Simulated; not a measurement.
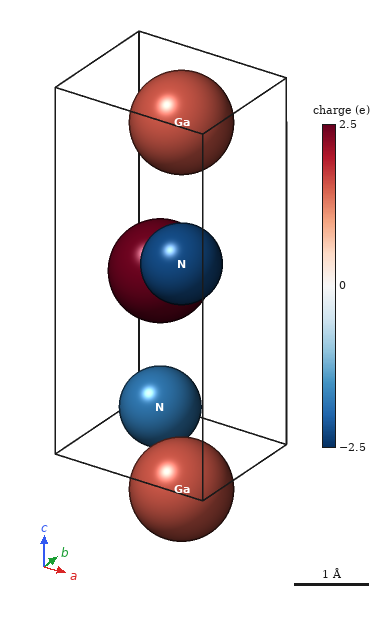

Crystal structure, spheres-only style, seen slightly off an axis. The lines enclose the simulation cell; boundary atoms appear with their images. The atoms of this AlGaN$_{2}$ cell are coloured by their Bader charge.

The calculation used DFT PBEsol, scalar-relativistic, plane waves, PAW, with plane waves up to 420 eV, the zone sampled with 12×12×6 points, Gaussian smearing of 0.02 eV, no spin polarisation.

Question: Summarise the charge transfer.

Answer: Most positive: Al; most negative: N. Charges: about Al +2.4 e; Ga +1.5 e; N -2.2 to -1.8 e.

Its origin is a random cell made by a generator, so it need not be a real form of the compound. Earlier steps of the study, as a rule a relaxation of our own, may have changed the cell and positions, so they can lie some per cent off the listed ones. The program was used for an electronic-structure calculation on it.

At this level of theory the run's own cell isn't at rest (stretched, at -5 GPa), so its distances can differ from those at equilibrium, the more so the softer the solid.

The PBEsol single point behind this (4 atoms in its input) took 47 s (wall time) on one thread of Intel Xeon 6975P-C (Granite Rapids), with a peak memory of 0.48 GiB. The command was `dft run input.yaml --threads 1 --pin off --max-ram 2560MiB --backend cpu --events-out ev --progress --plain --runs-dir out`. The host was shared, and the program was a development build.
